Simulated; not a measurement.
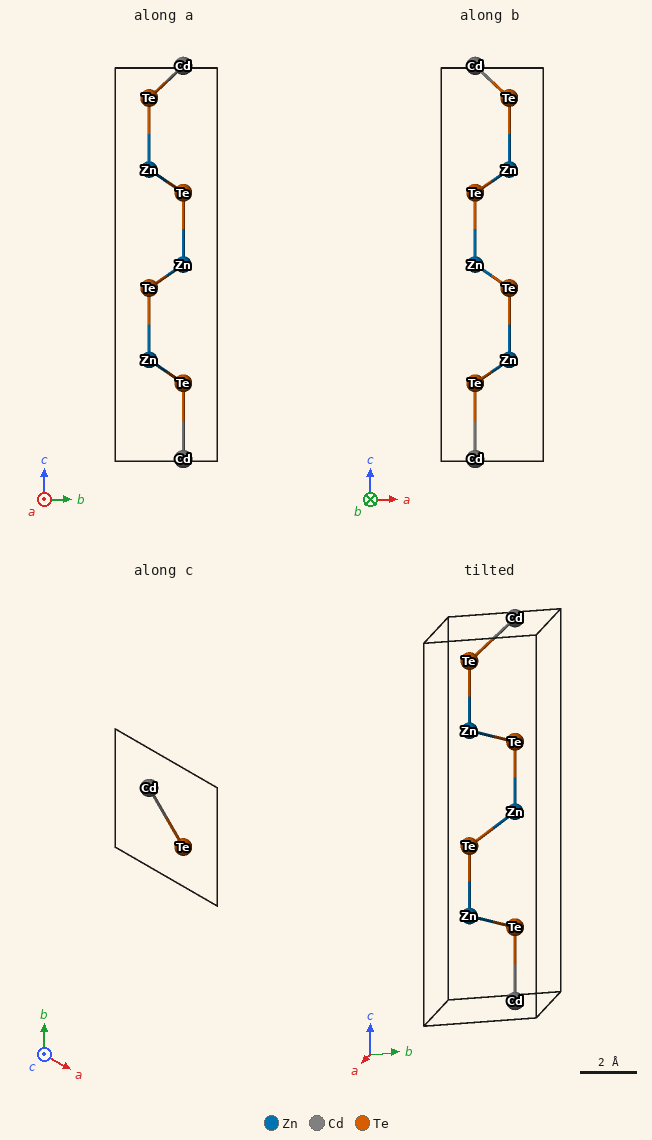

This ball-and-stick model is shown along the a axis, along the b axis, along the c axis and slightly off an axis. Thin lines show the conventional unit cell, with boundary atoms drawn in all their periodic places.

Lattice parameters: a = 4.285 Å, b = 4.285 Å, c = 14.257 Å, α = 90.00°, β = 90.00°, γ = 120.00°. Put a along x and b in the xy plane.

> From the views, write a POSCAR file, with free fractional coordinates to two decimals.

```
Zn Cd Te
1.0
     4.285    0.000    0.000
    -2.143    3.711    0.000
     0.000    0.000   14.257
Zn Cd Te
3 1 4
Direct
  0.3333 0.6667 0.50
  0.6667 0.3333 0.26
  0.6667 0.3333 0.74
  0.3333 0.6667 0.01
  0.3333 0.6667 0.20
  0.3333 0.6667 0.68
  0.6667 0.3333 0.44
  0.6667 0.3333 0.92
```

Source of the structure: a structure type filled with these elements by a generator (whether the compound takes this form wasn't checked). It was relaxed at fixed volume with the program, DFT PBE, scalar-relativistic, plane waves, PAW.

At this level of theory the run's own cell isn't at rest (compressed, at 5 GPa), so its distances can differ from those at equilibrium, the more so the softer the solid.

Run time: the PBE fixed-volume relaxation behind this (8 atoms in its input) took 14 s of wall time on 4 threads of Intel Xeon 6975P-C (Granite Rapids), with a peak memory of 0.84 GiB. Command: `dft run input.yaml --threads 4 --pin off --max-ram 8192MiB --backend cpu --events-out ev --progress --plain --runs-dir out`. The host was shared with other jobs. The program was a development build.
